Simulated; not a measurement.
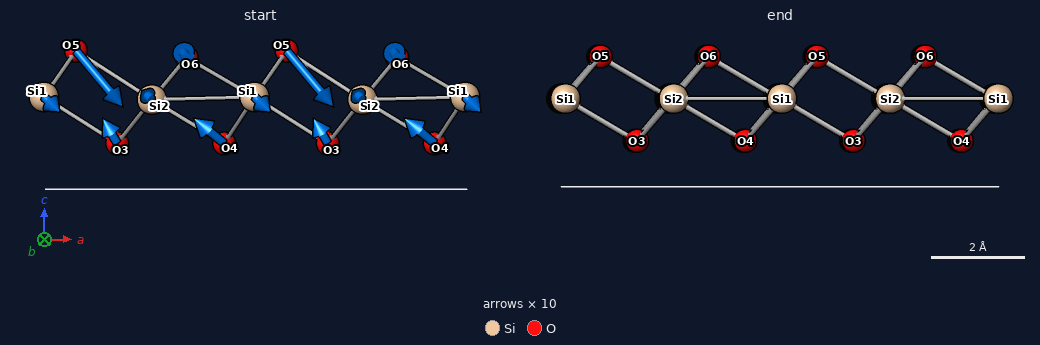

The structure of a free-standing layer of SiO2 (a generated structure, set up in P1) (coarse preliminary run) before (left) and after (right) a relaxation, at one scale. The blue arrows give the displacements (the part carried along by the change of the cell is left out), magnified 10 times.

A ball-and-stick model of the 2 × 3 repeat of the cell, outlined in the plane, without the vacuum, seen along the b axis.

All numbers below come from an electronic-structure code, DFT PBE, scalar-relativistic, plane waves, PAW.

Input
```yaml
crystal:
  lattice:
    - [5.2452112827, -0.0628051467, 0.0]
    - [-1.2759048659, 2.3405453381, 0.0]
    - [0.0, 0.0, 27.69393472]
  atoms:
    - { symbol: Si, position: [-0.0077348166, 0.0032747094, 0.2901262469] }
    - { symbol: Si, position: [0.5049593943, -0.0070610164, 0.2881228152] }
    - { symbol: O, position: [0.3404167912, 0.3450655281, 0.2537428588] }
    - { symbol: O, position: [0.8481790925, 0.3586345019, 0.2537522919] }
    - { symbol: O, position: [0.1444779414, 0.6568796078, 0.3264356771] }
    - { symbol: O, position: [0.6697015972, 0.6432066692, 0.3210516096] }
  periodic: [true, true, false]
basis:
  ecutwfc: 420
kpoints:
  mp_grid: { grid: [6, 6, 1] }
hamiltonian:
  xc: pbe
scf:
  occupations: { method: gaussian, width: 0.1 }
  lower_state_search: "off"
output:
  forces: true
  stress: true
  eigenvalues: true
relax:
  adjacent_minimum: "off"
  f_tol: 0.025
  max_steps: 60
  cell: { stress_2d_tol: 0.08 }
```

Command:
```bash
dft run input.yaml --threads 1 --pin off --max-ram 2560MiB --backend cpu --events-out ev --progress --plain --runs-dir out
```

> What changed between the two?

The energy falls by 0.554 eV per cell of the calculation in 4 accepted moves (6 points after the start). Largest force component: 2.1 eV/Å at the start, 0.00036 eV/Å at the end. At 2 points the geometry stayed and the basis and grid were re-selected for the new cell (energy shift of 12.4 meV per cell of the calculation at most each time). The largest move relative to the cell and the layer's centre is that of O5, 0.17 Å at 41° to the normal (−c side). Largest moves by element: O 0.17 Å, Si 0.06 Å. In the plane the drawn cell goes a 10.491 → 10.793 Å (+2.9 %), b 7.997 → 8.095 Å (+1.2 %). Among the contacts that change: Si1–Si2 2.543 → 2.698 Å, Si2–O5 1.961 → 1.807 Å, Si1–O6 1.711 → 1.807 Å, Si1–O3 1.885 → 1.807 Å. Bond angles that change, for instance: Si1–O4–Si2 89.2° → 96.6°, Si1–O5–Si2 90.7° → 96.6°, Si1–O5–Si2 92.0° → 96.6°. The run took 69 s on 1 thread of AMD EPYC 9R45 96-Core Processor (Zen 5) (shared host), peak memory 0.56 GiB.
